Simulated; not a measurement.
Input of the run:

```
crystal:
  lattice:
    - [0.0, 5.792667, 0.0]
    - [5.792667, 0.0, 0.0]
    - [2.896334, 2.896334, -5.68329]
  atoms:
    - { symbol: Cu, position: [0.0, 0.0, 0.0] }
    - { symbol: Cu, position: [0.75, 0.25, 0.5] }
    - { symbol: La, position: [0.5, 0.5, 0.0] }
    - { symbol: La, position: [0.25, 0.75, 0.5] }
    - { symbol: S, position: [0.375, 0.37562, 0.75] }
    - { symbol: S, position: [0.62438, 0.125, 0.25] }
    - { symbol: S, position: [0.875, 0.87438, 0.75] }
    - { symbol: S, position: [0.12562, 0.625, 0.25] }
  symmetry: { tolerance: 0.0003 }
kpoints:
  mp_grid: { grid: [5, 5, 5], shift: [0, 0, 0] }
  band_path:
    path:
      - [0.0, 0.0, 0.0]
      - [0.5, 0.5, 0.5]
      - [0.5, 0.5, 0.25]
      - [0.0, 0.5, 0.0]
      - [0.0, 0.0, 0.0]
      - [0.0, 0.0, -0.5]
      - [0.0, 0.37014236, -0.31492882]
      - [0.0, 0.62985764, 0.31492882]
      - [0.0, 0.0, 0.0]
      - [0.5, 0.5, 0.5]
      - [0.37014236, 0.62985764, 0.5]
    npoints: 6
magnetization:
  spin_polarized: false
scf:
  occupations: { method: fermi_dirac }
  lower_state_search: "off"
  max_iter: 200
hamiltonian:
  pseudopotentials: { kind: paw }
  xc: r2scan
basis:
  ecutwfc: 500
  fft_grid_basis: typed
output:
  forces: true
  stress: true
  eigenvalues: true
  bader: true
  populations: true
  elf: true
  write_potential: true
  volumetric_format: npy
  dos:
    e_range: [-12, 8]
    de: 0.05
    projected: { site_lists: { Cu: [Cu], La: [La], S: [S] } }
checkpoint:
  read: saved_state
```

What Bader charges does it give?

The Bader charges are La +1.71 e, Cu +0.53 e and S −1.12 e. Summed over the cell, La gives up most (3.4 e) and S takes most (4.5 e).

The structure was built from a prototype or by substitution, so it need not be a known phase. The atoms aren't at rest in this cell (largest force 4.3 eV/Å), so the relaxed material can differ. The cell is at 14 GPa in this functional.

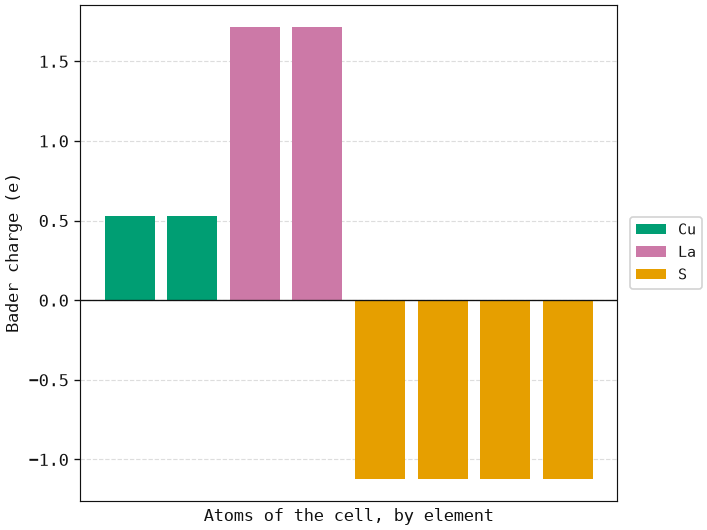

Bader charges of the atoms (positive: electrons lost).

(Drawn from a calculation with the program.)

Cost: the run behind this (8 atoms in its input) needed 2.7 min of wall time on one thread (processor not recorded). The program was a development build.
